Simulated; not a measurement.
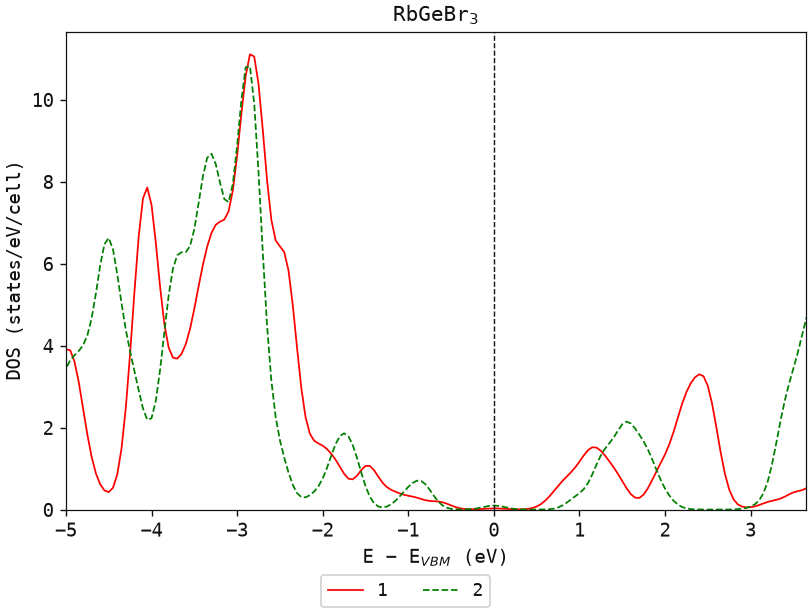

Total densities of states of RbGeBr₃, space group Pm-3m, 5 atoms in the cell, cubic perovskite type, by two methods on the same cell. The curves are built from the levels of the k mesh with Gaussians 0.3 eV wide, which also blur the band edges. Each is counted from its own valence-band top.

Which curve is which? The methods: r2SCAN, HSE06.

Answer. 1 is r2SCAN; 2 is HSE06. r2SCAN gives a gap of 0.65 eV and HSE06 gives a gap of 0.99 eV.

The meshes differ, so part of the difference in shape comes from the coarser one.

Settings. r2SCAN: DFT, r2SCAN, plane waves, PAW, no spin polarisation, 6×6×6 k mesh, 500 eV cutoff. HSE06: DFT, HSE06, plane waves, PAW, no spin polarisation, 4×4×4 k mesh, 420 eV cutoff.

Wall-clock times with 5 atoms in the input: r2SCAN single point, 8.5 s; HSE06 single point, 86 s. They ran on 2 threads of Arm Neoverse V2. Each time covers all that its run computed. The hosts were shared, and the program was a development build.
